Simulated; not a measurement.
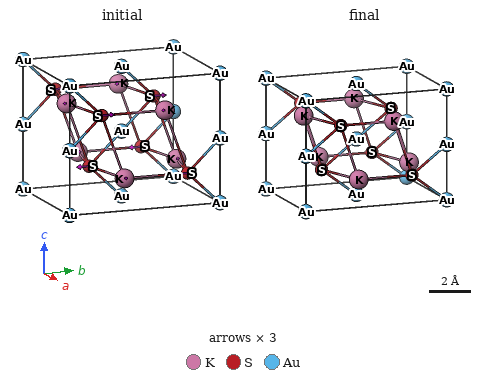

The structure of a crystal of KAuS (a generated structure, set up in Cmcm) before (left) and after (right) a relaxation, at one scale. The purple arrows give the displacements (the part carried along by the change of the cell is left out), 3 times their true length.

A ball-and-stick model of the conventional cell (2 times the calculation's cell), seen slightly off an axis. Lengths and directions refer to the drawn axes.

The start is a swapped structure.

Theory: DFT, PAW plane waves, r2SCAN. (plane-wave cutoff 500 eV; k-point mesh 5 × 5 × 4; occupations fermi dirac; smearing width 0.1 eV; no spin polarisation; cell and atoms relaxed; force threshold 0.03 eV/Å; at most 40 steps)

> Summarise the run.

Over 7 accepted moves (8 points after the start) the energy rises by 353 meV per atom. With the target pressure of 20 GPa, the enthalpy E + pV changes by −714 meV per atom. Largest force component: 0.63 eV/Å at the start, 0.00085 eV/Å at the end. The pressure goes from −1.15 to 19.98 GPa. At 1 point the geometry stayed and the basis and grid were re-selected for the new cell (energy shift of 0.8 meV per atom at most each time). The largest moves relative to the cell, 0.24 Å, are those of S atoms. By element the largest moves are S 0.24 Å, K 0.07 Å. Au stays in place. The volume changes by −31.3 %, with a 6.349 → 5.450 Å (−14.2 %), b 7.925 → 7.413 Å (−6.5 %), c 6.523 → 5.585 Å (−14.4 %). Among the contacts that change: K–K 3.896 → 3.356 Å, Au–K 3.725 → 3.200 Å, K–S 3.472 → 2.948 Å, K–S 3.322 → 2.805 Å. Among the angles between lasting bonds that change: S–K–S 157.2° → 143.4°, S–K–S 101.4° → 108.3°, S–K–S 139.9° → 142.6°. The space group stays Cmcm (No. 63). The run took 2.4 min on 2 threads of Intel(R) Xeon(R) Platinum 8259CL CPU @ 2.50GHz (Skylake/Cascade Lake) (shared host), peak memory 0.91 GiB.
